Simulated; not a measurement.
**What a change does: single-point calculation on AlIn2N3**

System: AlIn2N3 (I-4m2, 6 atoms in the cell).
Method of run 1: DFT PBE, scalar-relativistic, plane waves, PAW, no spin polarisation.

The structure was made by a generator, so it may or may not be a known phase. Text and figures count atoms from 1; the logs count them from 0 in places.

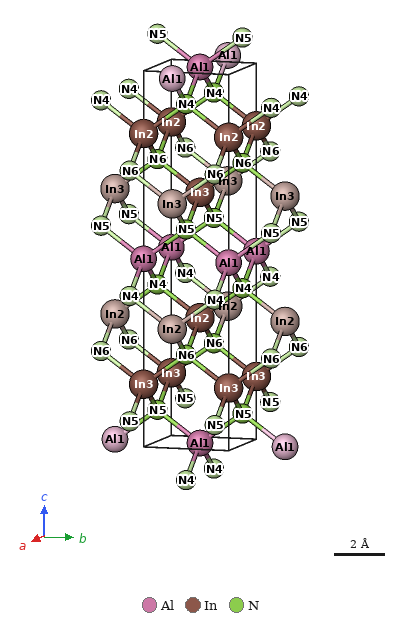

The structure (ball-and-stick view of the cell 2 times as large as that of the calculation, set on its symmetry axes, seen slightly off an axis; neighbours outside the cell are drawn fainter; atoms are numbered from 1 in the order of the input).

**Input file, run 1**
```yaml
crystal:
  lattice:
    - [-1.79096793, 1.79096793, 7.59843341]
    - [1.79096793, -1.79096793, 7.59843341]
    - [1.79096793, 1.79096793, -7.59843341]
  atoms:
    - { symbol: Al, position: [0.5, 0.5, 0.0] }
    - { symbol: In, position: [0.83333333, 0.83333333, 0.0] }
    - { symbol: In, position: [0.16666667, 0.16666667, 0.0] }
    - { symbol: "N", position: [0.41666667, 0.91666667, 0.5] }
    - { symbol: "N", position: [0.08333333, 0.58333333, 0.5] }
    - { symbol: "N", position: [0.75, 0.25, 0.5] }
basis:
  ecutwfc: 420
kpoints:
  mp_grid: { grid: [6, 6, 6] }
hamiltonian:
  xc: pbe
scf:
  occupations: { method: gaussian, width: 0.1 }
  lower_state_search: "off"
output:
  forces: true
  stress: true
  eigenvalues: true
```

Launched with:
```bash
dft run input.yaml --threads 1 --pin off --max-ram 2560MiB --backend cpu --events-out ev --progress --plain --runs-dir out
```

Hardware: 1 thread of Intel Xeon @ 2.50GHz (Skylake/Cascade Lake), 189 GiB of memory available, shared host.

**Output, shortened to warnings, some set-up lines, iterations and results (run 1)**
```
Basis set: ecut = 420 eV, 1889 PW (Γ), FFT grids on a1+a3, a2+a3, a3, exchange–correlation on 48×48×108 points (8 copies of the dense FFT grid, shifted against one another)
Symmetry: 8 space group operations
k-points: 30 of 216 (time reversal used)
Initial density: superposition of atomic densities (neutral atoms: chi_scale 0, normalization atom), corrected by the library's trained network
[...]
SCF iter   1: F=—  HF=-12885.722692 eV  |F-HF|=—  |Δ(HF+E_count)|=         —  Δρ=2.45e-3  dr2=7.42e-3  ethr=1.77e-3  ⟨swp⟩=6.0  Hψ=3701  notcnv=0
SCF iter   2: F=—  HF=-12885.722641 eV  |F-HF|=—  |Δ(HF+E_count)|=   5.11e-5  Δρ=1.05e-3  dr2=1.23e-3  ethr=1.69e-5  ⟨swp⟩=2.7  Hψ=1672  notcnv=0
SCF iter   3: F=—  HF=-12885.722676 eV  |F-HF|=—  |Δ(HF+E_count)|=   3.51e-5  Δρ=2.39e-4  dr2=4.64e-5  ethr=2.81e-6  ⟨swp⟩=2.0  Hψ=1065  notcnv=0
SCF iter   4: F=—  HF=-12885.722768 eV  |F-HF|=—  |Δ(HF+E_count)|=   9.13e-5  Δρ=5.51e-5  dr2=4.19e-6  ethr=1.06e-7  ⟨swp⟩=2.9  Hψ=1550  notcnv=0
SCF iter   5: F=—  HF=-12885.722769 eV  |F-HF|=—  |Δ(HF+E_count)|=   1.52e-6  Δρ=2.19e-5  dr2=4.76e-7  ethr=9.51e-9  ⟨swp⟩=2.0  Hψ=1301  notcnv=0
SCF iter   6: F=-12885.722770 eV  HF=-12885.722770 eV  |F-HF|=5.40e-9  |Δ(HF+E_count)|=   4.78e-7  Δρ=4.63e-6  dr2=2.22e-8  ethr=2.27e-10  ⟨swp⟩=7.1  Hψ=3389  notcnv=0
SCF 1 converged in 6 iterations: F = -12885.722770 eV  dr2 = 2.22e-8
SCF converged after 6 iterations
Free energy (F): -12885.722770 eV
Harris-Foulkes:  -12885.722770 eV  (|F-HF|=5.40e-9)
Internal energy: -12885.721587 eV  (E = F + TS)
E sigma→0 (E₀):  -12885.722178 eV
Entropy (-TS):   -0.001183 eV (-0.197 meV/atom)
Fermi energy:    6.995691 eV
--- Per-component energies (eV) ---
  E_band       = -70.736724
  E_kinetic    = 886.675588
  E_local      = -3447.002904  (includes V_loc(G=0)·N_el)
  E_nonlocal   = 883.098654
  E_hartree    = 1364.680404
  E_xc         = -644.329238
  E_vxc        = -448.856156  (∫ρ·V_xc dr)
  E_paw        = -9162.532856  (= ΣΔE_a)
  E_vpaw       = -674.011927  (= ΣTr[D̂ρ^β])
  E_aug_tail   = 0.000322  (compensation charges beyond the density's cutoff)
  E_ewald      = -2766.311556
  E_smearing   = -0.001183  (= −TS)
  E_closure    = -0.000000  (closes the sum)
  Σ components = -12885.722770   (vs F -12885.722770, Δ=0.00e0)
--- Forces (eV/Å), atoms counted from 1 ---
  atom   1  Al    -0.00000000     0.00000000     0.00000000
  atom   2  In    -0.00000000     0.00000000     0.23345113
  atom   3  In    -0.00000000    -0.00000000    -0.23345113
  atom   4  N      0.00000000     0.00000000     2.25104119
  atom   5  N      0.00000000     0.00000000    -2.25104119
  atom   6  N      0.00000000     0.00000000    -0.00000000
  max |Σ_I F_I| component: 6.94e-18 eV/Å
--- Stress (GPa, compression-positive) ---
      -12.305894       0.000000       0.000000
        0.000000     -12.305894       0.000000
        0.000000       0.000000     -12.462833
  P = ⅓ Tr σ = -12.3582 GPa (-123.582 kbar)
```

The input of run 2 differs as follows (lines with − go, lines with + come):
```diff
-    - { symbol: "N", position: [0.41666667, 0.91666667, 0.5] }
-    - { symbol: "N", position: [0.08333333, 0.58333333, 0.5] }
-    - { symbol: "N", position: [0.75, 0.25, 0.5] }
+    - { symbol: "N", position: [0.41666667, 0.91666667, 0.5], spin: 1.0 }
+    - { symbol: "N", position: [0.08333333, 0.58333333, 0.5], spin: 1.0 }
+    - { symbol: "N", position: [0.75, 0.25, 0.5], spin: 1.0 }
+  populations: true
+magnetization:
+  spin_polarized: true
```

Predict how the results change.

The energy is the same within 0.01 meV per atom. With spin allowed, the absolute moment of the cell comes to 0.00 μB. The SCF takes 15 iterations against 6. On the same kind of shared host run 2 took about 4.2 times as long. The two runs start from different initial densities, which also moves the count.

**Output, shortened to warnings, some set-up lines, iterations and results (run 2)**
```
WARN: the starting moments were not kept: the SCF closed with an absolute magnetisation of 7.2e-6 μB, where they sum to 3 μB in size (3 sites). That is at most 0.1 of that sum. Measured as dr2_m measures the in/out step, that magnetisation stands 9.6e-12 eV from none, at or under the dr2_threshold of 1.0e-7 eV: it is no larger than a step whose dr2_m would equal this threshold. The system may …
Basis set: ecut = 420 eV, 1889 PW (Γ), FFT grids on a1+a3, a2+a3, a3, exchange–correlation on 48×48×108 points (8 copies of the dense FFT grid, shifted against one another)
Symmetry: 8 space group operations
k-points: 30 of 216 (time reversal used)
Initial density: superposition of atomic densities (chi_scale 0.1, normalization cell, long waves kept (reshape's long-wave potential 0.28 eV rms))
[...]
SCF iter   1: F=—  HF=-12886.633474 eV  |F-HF|=—  |Δ(HF+E_count)|=         —  Δρ=6.55e-2 (↑2.78e-2 ↓6.55e-2)  dr2=7.35e0  dr2_m=1.13e0  M=0.010 μB ∫|m|=0.870 μB  β_m=0.30  …
SCF iter   2: F=—  HF=-12885.680482 eV  |F-HF|=—  |Δ(HF+E_count)|=   9.53e-1  Δρ=3.71e-2 (↑2.74e-2 ↓3.71e-2)  dr2=1.81e0  dr2_m=6.22e-1  M=0.011 μB ∫|m|=0.699 μB  β_m=0.30  …
SCF iter   3: F=—  HF=-12885.535964 eV  |F-HF|=—  |Δ(HF+E_count)|=   1.45e-1  Δρ=2.58e-2 (↑2.58e-2 ↓1.96e-2)  dr2=3.46e-1  dr2_m=3.52e-1  M=0.010 μB ∫|m|=0.562 μB  β_m=0.30  …
SCF iter   4: F=—  HF=-12885.585713 eV  |F-HF|=—  |Δ(HF+E_count)|=   4.97e-2  Δρ=1.53e-2 (↑1.53e-2 ↓1.47e-2)  dr2=2.21e-2  dr2_m=1.96e-1  M=0.009 μB ∫|m|=0.454 μB  β_m=0.30  …
SCF iter   5: F=—  HF=-12885.642787 eV  |F-HF|=—  |Δ(HF+E_count)|=   5.71e-2  Δρ=1.14e-2 (↑1.13e-2 ↓1.14e-2)  dr2=7.21e-3  dr2_m=1.13e-1  M=0.009 μB ∫|m|=0.368 μB  β_m=0.30  …
[... 6 lines ...]
SCF iter  12: F=—  HF=-12885.722770 eV  |F-HF|=—  |Δ(HF+E_count)|=   2.82e-6  Δρ=2.04e-5 (↑2.04e-5 ↓1.44e-5)  dr2=9.52e-7  dr2_m=5.87e-8  M=0.000 μB ∫|m|=0.000 μB  β_m=0.62  …
SCF iter  13: F=-12885.722770 eV  HF=-12885.722770 eV  |F-HF|=1.90e-8  |Δ(HF+E_count)|=   1.17e-7  Δρ=5.23e-6 (↑5.23e-6 ↓4.22e-6)  dr2=1.22e-8  dr2_m=1.75e-8  M=0.000 μB …
SCF iter  14: F=-12885.722770 eV  HF=-12885.722770 eV  |F-HF|=1.90e-9  |Δ(HF+E_count)|=   3.43e-8  Δρ=1.32e-6 (↑1.32e-6 ↓1.15e-6)  dr2=3.59e-10  dr2_m=1.29e-9  M=0.000 μB …
SCF iter  15: F=-12885.722770 eV  HF=-12885.722770 eV  |F-HF|=7.28e-12  |Δ(HF+E_count)|=   2.82e-9  Δρ=1.93e-7 (↑1.83e-7 ↓1.93e-7)  dr2=2.24e-11  dr2_m=2.64e-11  M=-0.000 μB …
SCF 1 converged in 15 iterations: F = -12885.722770 eV  dr2 = 2.24e-11
SCF converged after 15 iterations
Magnetization: -0.0000 μB (22.0000 up, 22.0000 down)
Absolute magnetization: 0.0000 μB (∫|ρ↑−ρ↓|, with the PAW one-centre terms)
Spin contamination: 0.0000 ħ² per cell (⟨S²⟩ above its minimum at these occupations)
Per-site moments (μB) at R_I (Å): [(-3.2092563787638037e-7, 0.9048099876462548), (8.472050878111099e-8, 0.9048099876462544), (8.472050861697223e-8, 0.904809987646255), (7.070656799562304e-7, 0.9048099876462548), (7.070656797945338e-7, 0.904809987646255), (-2.40575809007613e-6, 0.9048099876462544)]
Free energy (F): -12885.722770 eV
Harris-Foulkes:  -12885.722770 eV  (|F-HF|=7.28e-12)
Internal energy: -12885.721587 eV  (E = F + TS)
E sigma→0 (E₀):  -12885.722178 eV
Entropy (-TS):   -0.001183 eV (-0.197 meV/atom)
Fermi energy:    6.995722 eV
--- Per-component energies (eV) ---
  E_band       = -70.736910
  E_kinetic    = 886.674218
  E_local      = -3447.000809  (includes V_loc(G=0)·N_el)
  E_nonlocal   = 883.098907
  E_hartree    = 1364.679269
  E_xc         = -644.328971
  E_vxc        = -448.855807  (∫ρ·V_xc dr)
  E_paw        = -9162.532967  (= ΣΔE_a)
  E_vpaw       = -674.012005  (= ΣTr[D̂ρ^β])
  E_aug_tail   = 0.000322  (compensation charges beyond the density's cutoff)
  E_ewald      = -2766.311556
  E_smearing   = -0.001183  (= −TS)
  E_closure    = 0.000000  (closes the sum)
  Σ components = -12885.722770   (vs F -12885.722770, Δ=0.00e0)
--- Forces (eV/Å), atoms counted from 1 ---
  atom   1  Al    -0.00000000     0.00000000     0.00000000
  atom   2  In    -0.00000000     0.00000000     0.23345761
  atom   3  In    -0.00000000     0.00000000    -0.23345761
  atom   4  N      0.00000000     0.00000000     2.25106771
  atom   5  N      0.00000000     0.00000000    -2.25106771
  atom   6  N      0.00000000     0.00000000    -0.00000000
  max |Σ_I F_I| component: 6.94e-18 eV/Å
--- Stress (GPa, compression-positive) ---
      -12.305653       0.000000       0.000000
        0.000000     -12.305653       0.000000
        0.000000       0.000000     -12.462605
  P = ⅓ Tr σ = -12.3580 GPa (-123.580 kbar)
--- Löwdin populations: 6 sites ---
  site symbol       q [e]    m [muB]
     0     Al      2.1003    -0.0000
     1     In     12.1429     0.0000
     2     In     12.1429     0.0000
     3      N      5.8332     0.0000
     4      N      5.8332     0.0000
     5      N      5.8230    -0.0000
  spilling = 0.002827 (of n_electrons = 44.000000)
```

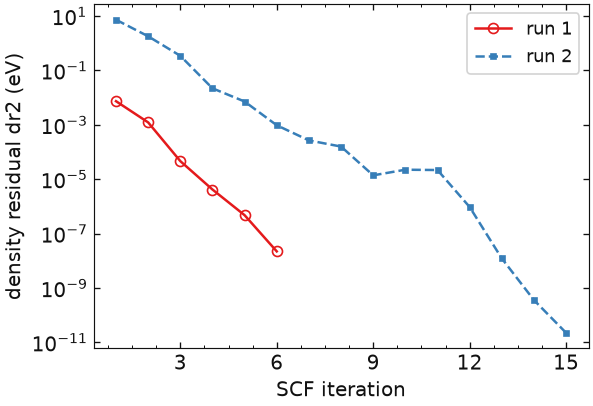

Convergence of the two runs: density residual dr2 against the SCF iteration. Run 1 takes 6 iterations in all, and run 2 takes 15.

**The two runs side by side**

```tsv
quantity	run 1	run 2
outcome	converged	converged
free energy per atom (eV)	−2147.6205	−2147.6205
gap on the mesh (eV)	0.00	0.00
pressure (GPa)	−12.36	−12.36
largest force (eV/Å)	2.251	2.251
SCF iterations	6	15
irreducible k-points	30	30
plane waves at Γ	1889	1889
net moment of the cell (μB)	–	0.00
absolute moment of the cell (μB)	–	0.00
wall time (shared host)	12 s	52 s
```

For both runs: The cell is under a tension of 12.4 GPa at this level, so it is not at its volume of zero pressure. For run 2: Warnings: starting moments were lost or changed.
